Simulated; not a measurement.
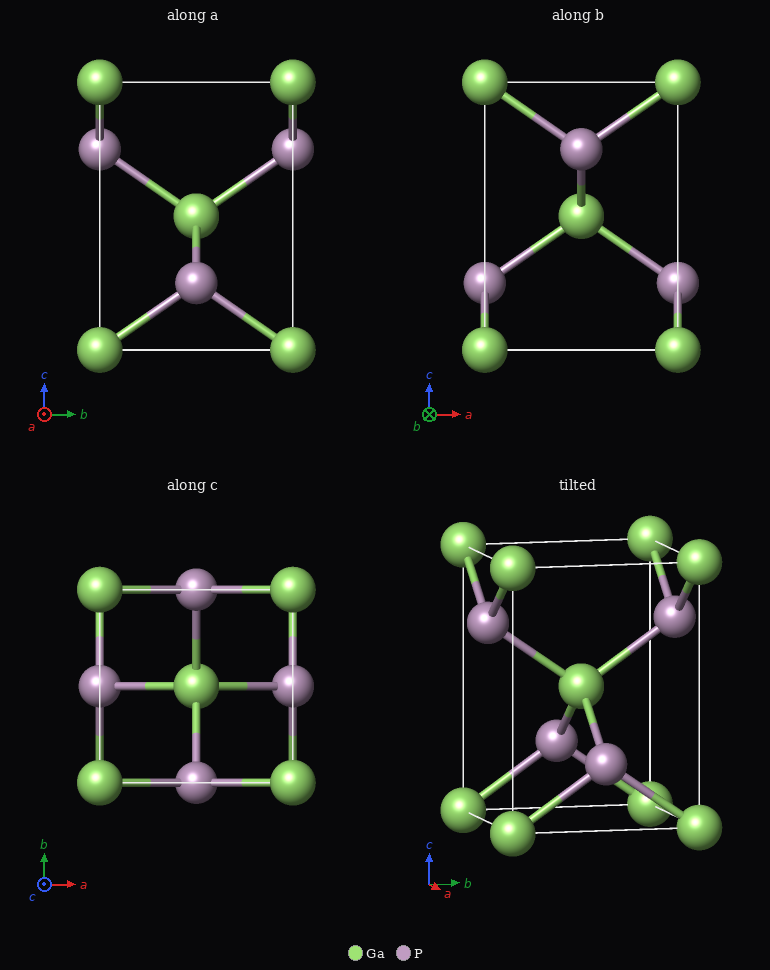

Structure drawing (ball-and-stick), viewed along the a axis, along the b axis, along the c axis and slightly off an axis. Thin lines show the conventional unit cell, with boundary atoms drawn in all their periodic places.

Lattice parameters: a = 3.8543 Å, b = 3.8543 Å, c = 5.3418 Å, α = 90.000°, β = 90.000°, γ = 90.000°.

**Reconstruct the structure as a CIF with its space group and independent sites.**

```cif
data_structure
_symmetry_space_group_name_H-M 'I -4 m 2'
_symmetry_Int_Tables_number 119
_cell_length_a 3.8543
_cell_length_b 3.8543
_cell_length_c 5.3418
_cell_angle_alpha 90.000
_cell_angle_beta 90.000
_cell_angle_gamma 90.000
_cell_volume 79.36
loop_
_atom_site_label
_atom_site_type_symbol
_atom_site_symmetry_multiplicity
_atom_site_Wyckoff_symbol
_atom_site_fract_x
_atom_site_fract_y
_atom_site_fract_z
_atom_site_occupancy
Ga1 Ga 2 a 0.0000 0.0000 0.0000 1
P1 P 2 c 0.5000 0.0000 0.7500 1
```

It goes back to a structure type filled with these elements by a generator (whether the compound takes this form wasn't checked). The cell was then strained or its atoms displaced on purpose. An electronic-structure calculation with the program was run on it.

At this level of theory the cell isn't at rest (compressed, at 4 GPa), so its distances can differ from those at equilibrium, the more so the softer the solid.

Run time: the PBE single point behind this (2 atoms in its input) took 1.6 s (wall time) on 2 threads of AMD EPYC 7R13 (Zen 3), with a peak memory of 0.47 GiB. Launch command: `dft run input.yaml --threads 2 --pin off --max-ram 29491MiB --backend cpu --events-out ev --progress --plain --runs-dir out`. The host was shared with other jobs. The program was a development build.
